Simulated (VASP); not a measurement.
Molecular dynamics of AlGaAs₂ (part 4 of 4)

The same run, continued: AlGaAs₂ (R3m, 4 atoms in the cell); Kohn-Sham DFT of a periodic cell, PBEsol, VASP PAW PBE potentials, recommended, no spin polarisation (VASP 6.6.1); cutoff 520 eV, 4×4×4 k-mesh, fermi-dirac of 0.112 eV. The structure was built on a prototype by a generator; it need not be a known phase. It belongs to a series of runs on one base structure; here: nve at 1300 K.

Geometry of the input (Å; fractional positions):
```
2.0067  1.1586  6.5457
-2.0067  1.1586  6.5457
0.0000  -2.3171  6.5457
Al 1.0003  0.0003  0.0003
Ga 0.4998  0.4998  0.4998
As 0.3747  0.3747  0.3747
As 0.8751  0.8751  0.8751
```

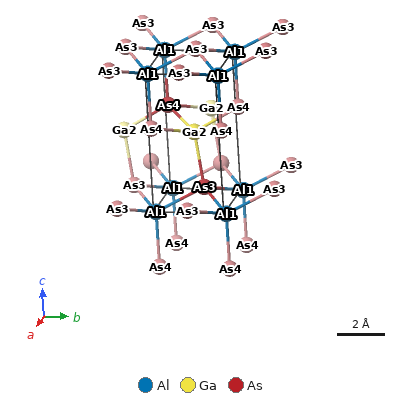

**Figure 1.** The geometry at step 28 of the log (ball-and-stick view of the reduced cell, seen slightly off an axis; neighbours outside the cell are drawn fainter; atoms are numbered from 1 in the order of the input).

Trajectory as extended XYZ, continued:
```
4
Lattice="2.0067 1.1586 6.5457 -2.0067 1.1586 6.5457 0.0000 -2.3171 6.5457" Properties=species:S:1:pos:R:3:forces:R:3 step=14 energy=-18.82086 temperature=859.3
Al    1.9482   -1.1527   13.0991   -0.0444  -0.0170  -0.1118
Ga    0.0759    0.0818    9.8266   -0.3536  -1.8272  -0.4010
As   -0.0657    0.0122    7.3675    0.1286  -0.0388  -0.0031
As    0.0161   -0.0904   17.1648    0.2651   1.8893   0.5164
4
Lattice="2.0067 1.1586 6.5457 -2.0067 1.1586 6.5457 0.0000 -2.3171 6.5457" Properties=species:S:1:pos:R:3:forces:R:3 step=16 energy=-18.91892 temperature=1110.9
Al    1.9359    1.1376    6.5311    0.0002   0.3261   0.2090
Ga    0.0818    0.0435    9.8151   -0.4254  -0.9010  -0.0949
As   -0.0724    0.0225    7.3724    0.0847  -0.3575  -0.1696
As    0.0218   -0.0554   17.1785    0.3370   0.9302   0.0532
4
Lattice="2.0067 1.1586 6.5457 -2.0067 1.1586 6.5457 0.0000 -2.3171 6.5457" Properties=species:S:1:pos:R:3:forces:R:3 step=18 energy=-18.93421 temperature=1152.1
Al    1.9237    1.1149    6.5115    0.0505   0.5714   0.5085
Ga    0.0856    0.0007    9.8032   -0.4677  -0.0946   0.1392
As   -0.0788    0.0312    7.3766    0.0315  -0.5840  -0.3099
As    0.0290   -0.0161   17.1925    0.3845   0.1017  -0.3395
4
Lattice="2.0067 1.1586 6.5457 -2.0067 1.1586 6.5457 0.0000 -2.3171 6.5457" Properties=species:S:1:pos:R:3:forces:R:3 step=21 energy=-18.84935 temperature=936.9
Al    1.9068    1.0952    6.4952    0.1221   0.7535   0.7740
Ga    0.0869   -0.0635    9.7868   -0.4374   0.7505   0.3114
As   -0.0881    0.0389    7.3800   -0.0422  -0.7522  -0.4292
As    0.0432    0.0431   17.2103    0.3560  -0.7587  -0.6567
4
Lattice="2.0067 1.1586 6.5457 -2.0067 1.1586 6.5457 0.0000 -2.3171 6.5457" Properties=species:S:1:pos:R:3:forces:R:3 step=23 energy=-18.77355 temperature=743.5
Al    1.8973    1.0938    6.4963    0.1586   0.7762   0.7681
Ga    0.0851   -0.1022    9.7777   -0.3377   1.0855   0.3314
As   -0.0946    0.0398    7.3799   -0.0721  -0.7682  -0.4386
As    0.0548    0.0786   17.2185    0.2477  -1.1048  -0.6610
4
Lattice="2.0067 1.1586 6.5457 -2.0067 1.1586 6.5457 0.0000 -2.3171 6.5457" Properties=species:S:1:pos:R:3:forces:R:3 step=25 energy=-18.70952 temperature=579.6
Al    1.8899    1.1024    6.5071    0.1791   0.7299   0.6227
Ga    0.0816   -0.1356    9.7702   -0.1769   1.2994   0.3094
As   -0.1013    0.0372    7.3777   -0.0774  -0.7116  -0.3983
As    0.0674    0.1091   17.2237    0.0690  -1.3257  -0.5322
4
Lattice="2.0067 1.1586 6.5457 -2.0067 1.1586 6.5457 0.0000 -2.3171 6.5457" Properties=species:S:1:pos:R:3:forces:R:3 step=28 energy=-18.64188 temperature=405.4
Al    1.8831    1.1324    6.5373    0.1682   0.5033   0.2411
Ga    0.0751   -0.1732    9.7618    0.1350   1.4714   0.2457
As   -0.1120    0.0274    7.3711   -0.0323  -0.4646  -0.2688
As    0.0867    0.1432   17.2272   -0.2794  -1.5134  -0.2148
4
Lattice="2.0067 1.1586 6.5457 -2.0067 1.1586 6.5457 0.0000 -2.3171 6.5457" Properties=species:S:1:pos:R:3:forces:R:3 step=30 energy=-18.60646 temperature=313.9
Al    1.8812    1.1608    6.5621    0.1327   0.2209  -0.0493
Ga    0.0714   -0.1892    9.7577    0.3384   1.5293   0.2094
As   -0.1194    0.0180    7.3651    0.0271  -0.1713  -0.1499
As    0.0982    0.1573   17.2281   -0.5062  -1.5779  -0.0062
4
Lattice="2.0067 1.1586 6.5457 -2.0067 1.1586 6.5457 0.0000 -2.3171 6.5457" Properties=species:S:1:pos:R:3:forces:R:3 step=32 energy=-18.57244 temperature=226.3
Al    1.8811   -1.1251   13.1319    0.0828  -0.1604  -0.3250
Ga    0.0693   -0.1977    9.7548    0.4927   1.5525   0.1924
As   -0.1266    0.0079    7.3584    0.0969   0.2152  -0.0131
As    0.1073    0.1640   17.2289   -0.6781  -1.6056   0.1490
4
Lattice="2.0067 1.1586 6.5457 -2.0067 1.1586 6.5457 0.0000 -2.3171 6.5457" Properties=species:S:1:pos:R:3:forces:R:3 step=34 energy=-18.54366 temperature=152.7
Al    1.8821   -1.0959   13.1518    0.0289  -0.5825  -0.5557
Ga    0.0697   -0.1984    9.7527    0.5631   1.5455   0.2063
As   -0.1334   -0.0013    7.3516    0.1646   0.6365   0.1291
As    0.1134    0.1634   17.2304   -0.7602  -1.5990   0.2228
4
Lattice="2.0067 1.1586 6.5457 -2.0067 1.1586 6.5457 0.0000 -2.3171 6.5457" Properties=species:S:1:pos:R:3:forces:R:3 step=37 energy=-18.54509 temperature=157.4
Al    1.8841   -1.0677   13.1678   -0.0463  -1.0477  -0.7470
Ga    0.0755   -0.1851    9.7517    0.4932   1.4794   0.2868
As   -0.1420   -0.0090    7.3427    0.2484   1.0912   0.3015
As    0.1159    0.1485   17.2345   -0.6939  -1.5229   0.1577
4
Lattice="2.0067 1.1586 6.5457 -2.0067 1.1586 6.5457 0.0000 -2.3171 6.5457" Properties=species:S:1:pos:R:3:forces:R:3 step=39 energy=-18.59981 temperature=298.2
Al    1.8848   -1.0648   13.1668   -0.0917  -1.0851  -0.7300
Ga    0.0825   -0.1670    9.7527    0.3500   1.3880   0.3678
As   -0.1464   -0.0082    7.3384    0.2925   1.1176   0.3536
As    0.1135    0.1298   17.2382   -0.5470  -1.4226   0.0050
```

Timing: the PBEsol dynamics run behind this (4 atoms in its input) took 30 min on one MPI rank of AMD EPYC 9R45 (Zen 5). The command was `mpirun -np 1 vasp_std > vasp.out`. The host was shared, so the time is rough.
